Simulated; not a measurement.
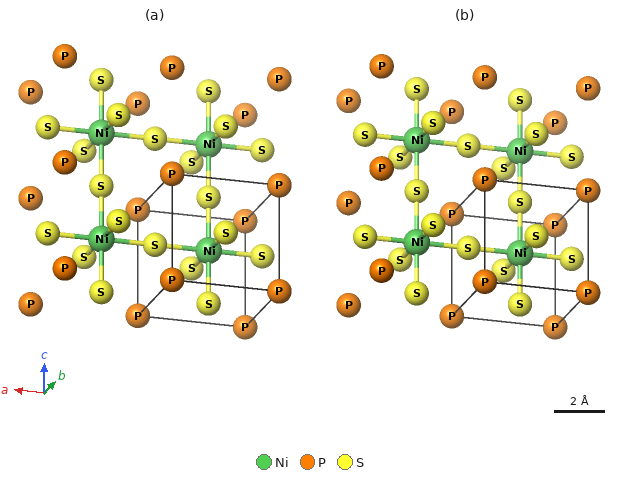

The structure of crystalline NiPS$_{3}$ (built on the cubic perovskite type) (coarse preliminary run) before (left) and after (right) a relaxation, at one scale.

Style: ball-and-stick. Shown: the cell of the calculation, repeated 2 × 1 × 2 with one cell outlined, from a free direction.

Case: cubic perovskite type (Pm-3m, No. 221).

Computed with DFT r2SCAN, scalar-relativistic, plane waves, PAW.

Input file:
```yaml
crystal:
  lattice:
    - [4.5577079781, 0.0, 0.0]
    - [0.0, 4.5577079781, 0.0]
    - [0.0, 0.0, 4.5577079781]
  atoms:
    - { symbol: Ni, position: [0.5, 0.5, 0.5] }
    - { symbol: P, position: [0.0, 0.0, 0.0], spin: -0.18 }
    - { symbol: S, position: [0.0, 0.5, 0.5], spin: 0.15 }
    - { symbol: S, position: [0.5, 0.0, 0.5], spin: 0.15 }
    - { symbol: S, position: [0.5, 0.5, 0.0], spin: 0.15 }
basis:
  ecutwfc: 500
kpoints:
  mp_grid: { grid: [4, 4, 4] }
hamiltonian:
  xc: r2scan
scf:
  occupations: { method: gaussian, width: 0.1 }
  lower_state_search: "off"
output:
  forces: true
  stress: true
  eigenvalues: true
  populations: true
magnetization:
  spin_polarized: true
relax:
  adjacent_minimum: "off"
  f_tol: 0.04
  max_steps: 70
  cell: { stress_tol: 0.4 }
```

Command:
```bash
dft run input.yaml --threads 1 --pin off --max-ram 2560MiB --backend cpu --events-out ev --progress --plain --runs-dir out
```

What changed between the two?

After 3 accepted moves (4 points after the start) the energy has fallen by 61.0 meV per atom. All forces vanish by symmetry, so only the cell relaxes. Pressure: −8.56 GPa at the start and −0.08 GPa at the end. The SCF was repeated once at an unchanged geometry on a basis and grid sized afresh for the cell, which shifted the energy by 0.5 meV per atom at most. No atom moves by more than 0.005 Å relative to the cell. The drawn cell changes as follows: a = b = c 4.558 → 4.388 Å (−3.7 %); the volume changes by −10.8 %. Among the contacts that change: Ni1–S3 2.279 → 2.194 Å. The space group stays Pm-3m (No. 221). Cost: 71 s on 1 thread of Intel(R) Xeon(R) Platinum 8259CL CPU @ 2.50GHz (Skylake/Cascade Lake), on a shared host, peak memory 0.68 GiB.
